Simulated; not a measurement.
Input of the run:

```
crystal:
  lattice:
    - [2.4100426139, 1.3914387519, 3.9420448873]
    - [-2.4100426139, 1.3914387519, 3.9420448873]
    - [0.0, -2.7828775038, 3.9420448873]
  atoms:
    - { symbol: Al, position: [0.631343711, 0.631343711, 0.631343711] }
    - { symbol: Al, position: [0.368656289, 0.368656289, 0.368656289] }
    - { symbol: Cu, position: [0.5, 0.9436543142, 0.0563456858] }
    - { symbol: Cu, position: [0.9436543142, 0.0563456858, 0.5] }
    - { symbol: Cu, position: [0.0, 0.0, 0.0] }
    - { symbol: Cu, position: [0.0563456858, 0.5, 0.9436543142] }
basis:
  ecutwfc: 420
kpoints:
  mp_grid: { grid: [12, 12, 12] }
  band_path:
    path:
      - [[0.0, 0.0, 0.0], [0.5, 0.5, 0.5], [0.75027298, 0.24972702, 0.5]]
      - [[0.5, -0.24972702, 0.24972702], [0.5, 0.0, 0.0], [0.0, 0.0, 0.0], [0.37486351, -0.37486351, 0.0]]
      - [[0.62513649, 0.0, 0.37486351], [0.5, 0.0, 0.5], [0.0, 0.0, 0.0]]
    npoints: 14
hamiltonian:
  xc: pbe
scf:
  occupations: { method: gaussian, width: 0.1 }
  n_extra_bands: 15
output:
  forces: true
  stress: true
  eigenvalues: true
  populations: true
  dos: { projected: true, de: 0.02, nscf_kmesh: { grid: [15, 15, 15] } }
  bader: true
  write_density: true
  write_potential: true
  elf: true
  volumetric_format: npy
```

Run as:
```bash
dft run input.yaml --threads 4 --pin off --max-ram 8192MiB --backend cpu --events-out ev --progress --plain --runs-dir out
```

What Bader charges does it give?

The Bader charges are Al +1.01 e and Cu from −0.53 to −0.43 e. Electrons move from Al to Cu, 2.0 e a cell.

The structure is an invented one, so it need not be a known or stable phase.

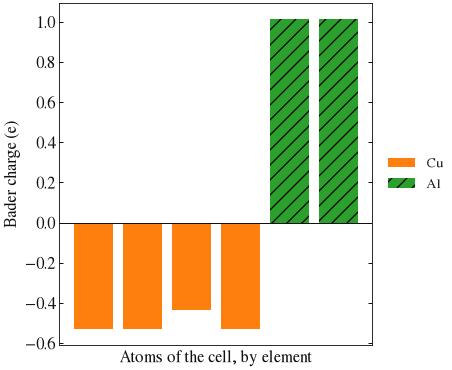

Bader charges of the atoms (positive: electrons lost).

Time and hardware: the PBE single point behind this (6 atoms in its input) needed 97 s of wall time on 4 threads of Arm Neoverse V1, with a peak memory of 1.2 GiB. The host was shared, so the time is rough. The program was a development build.
